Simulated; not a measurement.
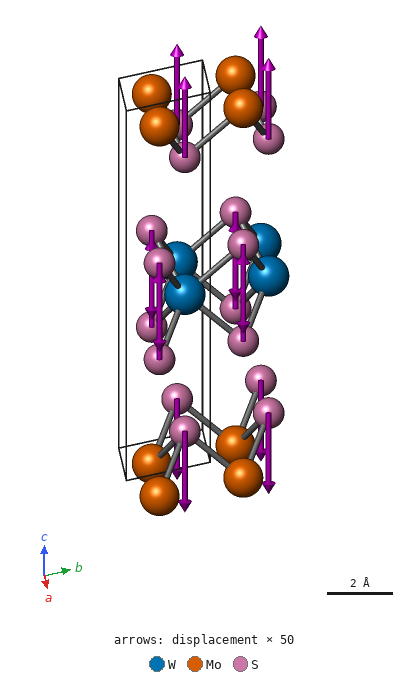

This is a relaxation of crystalline MoWS₄ (built on the 2H bulk host type). The starting structure is drawn; purple arrows show the displacements (the part carried along by the change of the cell is left out), 50 times their true length.

A ball-and-stick model of the cell of the calculation, repeated 2 × 2 × 1 with one cell outlined, seen from a free direction.

Computed with DFT, r2SCAN+rVV10, plane waves, PAW. Set-up: plane-wave cutoff 500 eV; k-point mesh 12 × 12 × 2; occupations fermi dirac; smearing width 0.02 eV; no spin polarisation; cell and atoms relaxed; force threshold 0.005 eV/Å.

Q: Atoms of which element are displaced furthest, and by how much?

A: Sulfur: up to 0.059 Å, against 0.000 Å for molybdenum.

Q: What happened in the run?

A: The largest moves relative to the cell, 0.059 Å, are those of S atoms. Mo and W stay in place. Cell: a = b 3.152 → 3.171 Å (+0.6 %), c 12.118 → 12.464 Å (+2.9 %). Volume +4.1 %. Among the contacts that change: W–W 3.152 → 3.171 Å. The space group stays P-6m2 (No. 187). The energy falls by 30.0 meV per cell of the calculation in 3 accepted moves (5 points after the start). Largest force component: 0.24 eV/Å at the start, 0.0008 eV/Å at the end. Pressure: 1.34 GPa at the start and 0.01 GPa at the end. The line search rejected the trial step at point 1 of the run, counted from 0. The SCF was repeated once at an unchanged geometry on a basis and grid sized afresh for the cell, which shifted the energy by 1.2 meV per cell of the calculation at most. The run took 83 s on 2 threads of AMD EPYC 7R13 Processor (Zen 3), on a shared host, peak memory 0.79 GiB.
